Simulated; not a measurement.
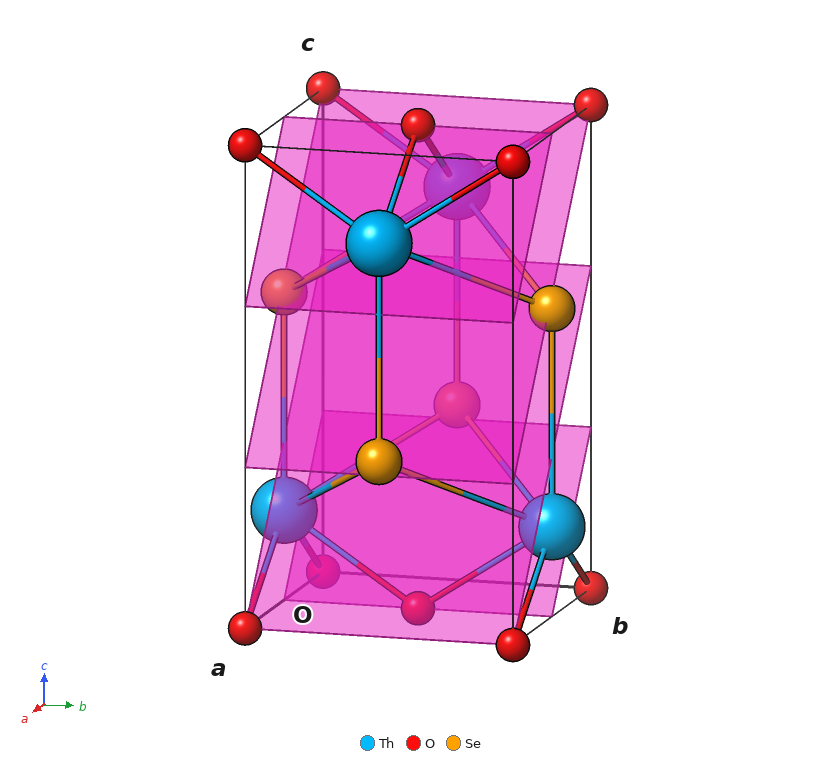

For ThSeO, coordinates from a relaxation at fixed volume with DFT PBE, spin-orbit coupling, plane waves, PAW: every member of one family of equally spaced planes, hx + ky + lz = a whole number, that cuts the unit cell is shaded (one member passes through the origin O, touching the cell only at an edge or corner). The drawing is computed from the coordinates (standard cell, symmetry found to 0.002 Å).

a = 4.054 Å, b = 4.054 Å, c = 7.184 Å, α = 90.00°, β = 90.00°, γ = 90.00°.

> Index the planes.

(2 0 3); the opposite sign names the same planes. The member next to the origin meets the axes a at 1/2, b never, c at 1/3.

> What is the spacing?

d = 1.547 Å.

> Which atoms of the cell lie in these planes (within 0.03 Å)?

all 2 O.

Time and hardware: the PBE fixed-volume relaxation with spin-orbit coupling behind this (6 atoms in its input) took 2.6 min on 8 threads (processor not recorded). The program was a development build.
